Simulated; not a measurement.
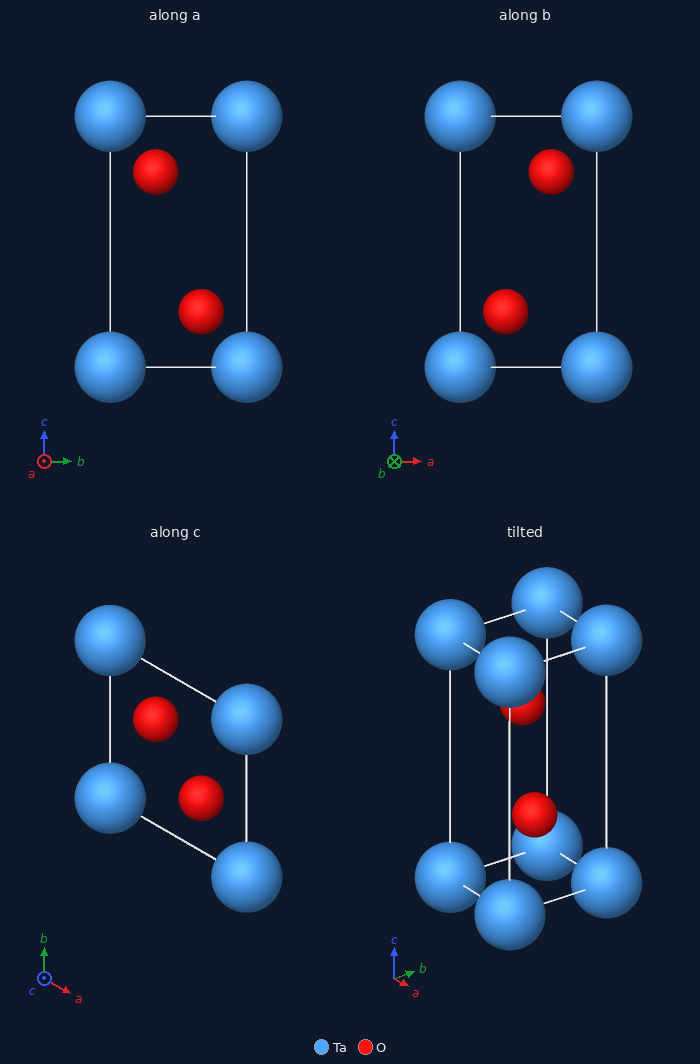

Spheres-only model, viewed along the a axis, along the b axis, along the c axis and slightly off an axis. The frame is the conventional unit cell; atoms at its boundary are shown with their periodic copies.

Lattice parameters: a = 3.2316 Å, b = 3.2316 Å, c = 5.1419 Å, α = 90.000°, β = 90.000°, γ = 120.000°.

Q: From the views, write a CIF in P1 with every atom of the cell, with free fractional coordinates to two decimals.

A:
```cif
data_structure
_symmetry_space_group_name_H-M 'P 1'
_symmetry_Int_Tables_number 1
_cell_length_a 3.2316
_cell_length_b 3.2316
_cell_length_c 5.1419
_cell_angle_alpha 90.000
_cell_angle_beta 90.000
_cell_angle_gamma 120.000
_cell_volume 46.50
loop_
_atom_site_label
_atom_site_type_symbol
_atom_site_fract_x
_atom_site_fract_y
_atom_site_fract_z
_atom_site_occupancy
Ta1 Ta 0.00 0.00 0.00 1
O1 O 0.3333 0.6667 0.22 1
O2 O 0.6667 0.3333 0.78 1
```

Starting structure: a structure type filled with these elements by a generator (whether the compound takes this form wasn't checked). Earlier steps of the study, as a rule a relaxation of our own, may have changed the cell and positions, so they can lie some per cent off the listed ones. An electronic-structure calculation with the program was run on it.

At this level of theory the run's own cell isn't at rest (stretched, at -27 GPa and force components up to 2.3 eV/Å), so its distances can differ from those at equilibrium, the more so the softer the solid.

The r2SCAN single point behind this (3 atoms in its input) took 57 s (wall time) on one thread of Intel Xeon at 2.5 GHz (Skylake/Cascade Lake), with a peak memory of 0.65 GiB. Launch command: `dft run input.yaml --threads 1 --pin off --max-ram 2560MiB --backend cpu --events-out ev --progress --plain --runs-dir out`. The host was shared, so the time is rough. The program was a development build.
